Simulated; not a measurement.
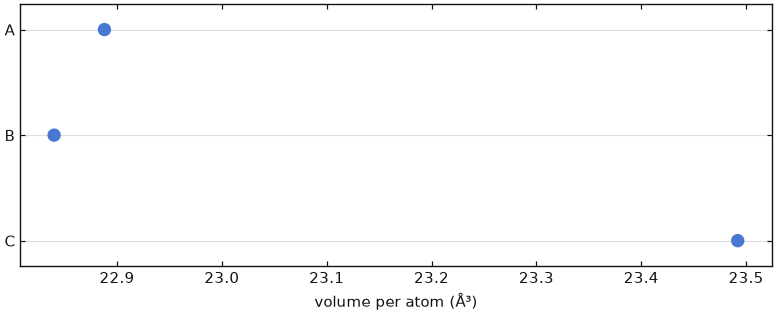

The plot gives the computed volume per atom by functional for AlAs. The labels are replaced by letters. In alphabetical order the cases are: PBE; PBEsol; r2SCAN.

How it was computed, with an electronic-structure code: relaxed lattice of one prototype by several density functionals, zero stress, symmetry kept, spin-unpolarised plane waves.

- prototype: wurtzite
- atoms in cell: 4
- periodic directions: 3

Which letter stands for which functional?

A: r2SCAN (22.9 Å³); B: PBEsol (22.8 Å³); C: PBE (23.5 Å³).

Timing: 3 timed runs behind this (inputs of 4 atoms) needed 8.6 to 42 s of wall time each, on 2 threads (processor not recorded). The program was a development build.
